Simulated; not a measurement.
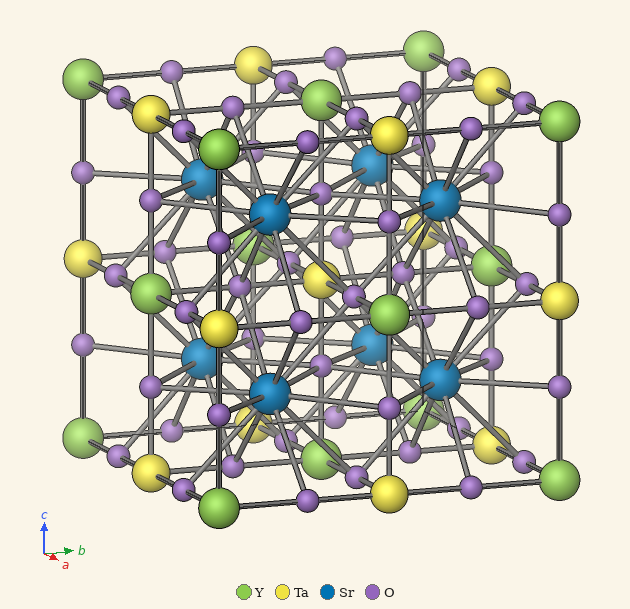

Structure drawing (ball-and-stick), viewed slightly off an axis. The edges of the conventional unit cell are marked. Cell: a = 8.16 Å, b = 8.16 Å, c = 8.16 Å, α = 90.00°, β = 90.00°, γ = 90.00°.

The structure is a generated cell, made by putting these elements into a known structure type (the compound may or may not exist in this form); no relaxation was done. The program was used for an electronic-structure calculation on it.

**Notes on the structure:**

The stoichiometry is Sr$_{2}$YTaO$_{6}$. Space group: Fm-3m (No. 225). Lattice: face-centred cubic. The arrangement is known as double perovskite (elpasolite, K₂NaAlF₆ type). The cell comprises 4 formula units: 8 Sr, 4 Y, 4 Ta, 24 O. Y is linked to six O in an octahedral arrangement at about 2.1 Å. About every Ta there are six O in an octahedral arrangement at about 2.0 Å. Each Sr has twelve O in a cuboctahedral arrangement at about 2.9 Å. O is linked to four Sr, one Y and one Ta in a distorted octahedral arrangement (about 2.9 Å to Sr, 2.1 Å to Y, 2.0 Å to Ta). The bonds build a three-dimensional framework.

Electronic-structure method: unnamed code, DFT, PAW plane waves, PBE. Parameters: wavefunction cutoff 420 eV, k-points about 0.22 Å⁻¹ apart, cold smearing of 0.048 eV, no spin polarisation.

**Classify it as metallic or gapped, with the value.**

An insulator at this level, with a gap of 3.63 eV on the k-mesh.

**What does a Bader analysis give?**

Sr +1.60 e; Y +2.12 e; Ta +2.91 e; O -1.37 e.

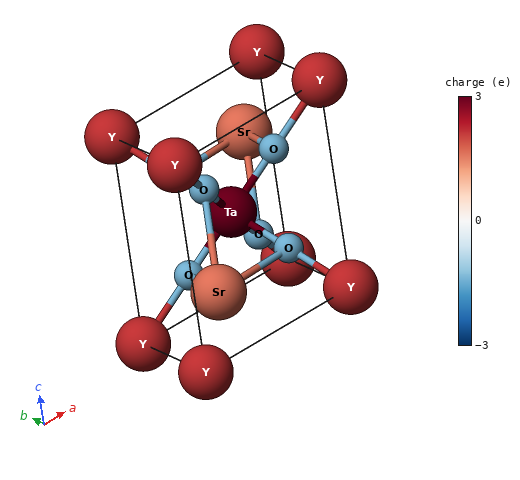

The atoms coloured by those charges. The run's cell of 10 atoms is drawn, so axes and origin can differ from the first picture.

**Do the forces and the stress vanish for this geometry?**

No. The largest force is 0.49 eV/Å, on O. The pressure is 14.5 GPa, so the cell would expand.

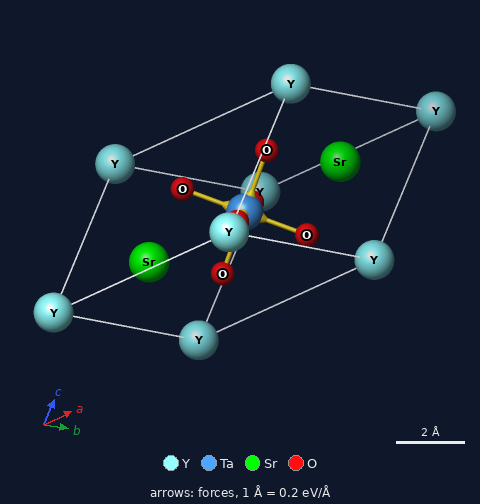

The forces as arrows. The run's cell of 10 atoms is drawn, so axes and origin can differ from the first picture.

Time and hardware: the run behind this (10 atoms in its input) took 61 s on one thread (processor not recorded). The program was a development build.
